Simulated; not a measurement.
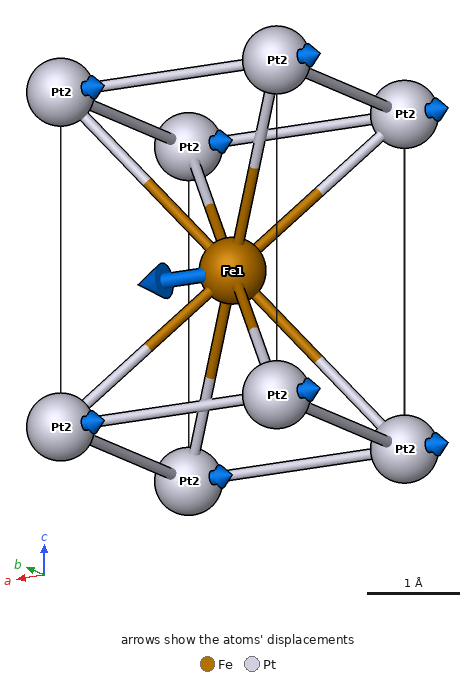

Normal modes of a crystal of FePt (a generated structure), space group P4/mmm (No. 123), at the zone centre. The optical levels lie at 157 (×2), 226 cm⁻¹. One mode is drawn. The blue arrows are the displacements of the atoms (eigenvector over the root of the mass), of arbitrary overall length and sign. The picture is a ball-and-stick view of the cell of the calculation, seen from a free direction.

These are results of DFT PBE, scalar-relativistic, plane waves, PAW, not measurements. Set-up: plane-wave cutoff 420 eV; k-point mesh 20 × 20 × 14; occupations gaussian; smearing width 0.2 eV; collinear spin.

The frequencies depend somewhat on the k-mesh and the smearing.

> Which of these frequencies is the drawn mode's?

The level at 157 cm⁻¹. This is the E_u mode (doubly degenerate; one member of the set is drawn), the lowest optical level, infrared-active by symmetry. The Fe sublattice moves against the Pt sublattice, along a; the kinetic energy is shared as Fe 78 %, Pt 22 %. The crystal is a metal, so free carriers screen the infrared response.

The PBE phonon run behind this took 29 min (wall time) on one thread of Intel Xeon at 2.5 GHz (Skylake/Cascade Lake), with a peak memory of 2 GiB. The command was `dft run input.yaml --threads 1 --pin off --max-ram 2560MiB --backend cpu --events-out ev --progress --plain --runs-dir out`. The host was shared, so the time is rough. The program was a development build.
